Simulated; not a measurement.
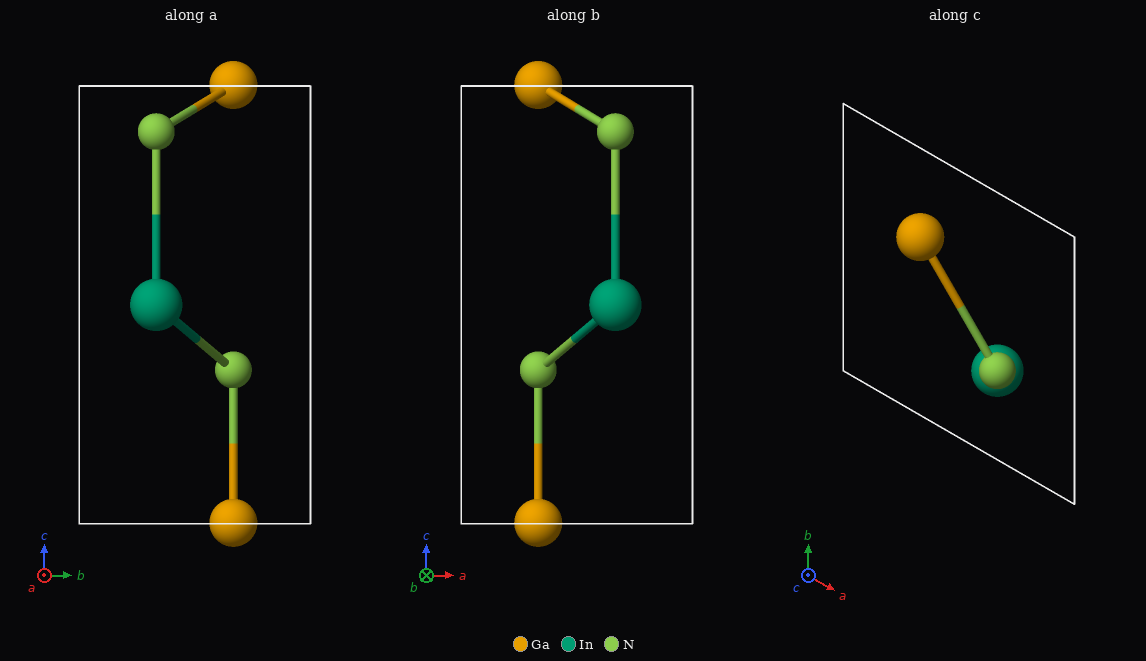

The image is a ball-and-stick drawing of a crystal, viewed along the a axis, along the b axis and along the c axis. The lines enclose the conventional unit cell; boundary atoms appear with their images.

Lattice parameters: a = 3.359 Å, b = 3.359 Å, c = 5.505 Å, α = 90.00°, β = 90.00°, γ = 120.00°. Put a along x and b in the xy plane.

### Give the structure in the form of a POSCAR file, with free fractional coordinates to two decimals.

```
Ga In N
1.0
     3.359    0.000    0.000
    -1.680    2.909    0.000
     0.000    0.000    5.505
Ga In N
1 1 2
Direct
  0.3333 0.6667 0.00
  0.6667 0.3333 0.50
  0.3333 0.6667 0.35
  0.6667 0.3333 0.90
```

It derives from a structure type filled with these elements by a generator (whether the compound takes this form wasn't checked). Earlier steps of the study, as a rule a relaxation of our own, may have changed the cell and positions, so they can lie some per cent off the listed ones. It was run through an electronic-structure code as a DFT input.

The run behind this (4 atoms in its input) took 43 s of wall time on one NVIDIA H100 GPU, with 2 threads of AMD EPYC 7R13 (Zen 3). The host was shared with other jobs. The program was a development build.
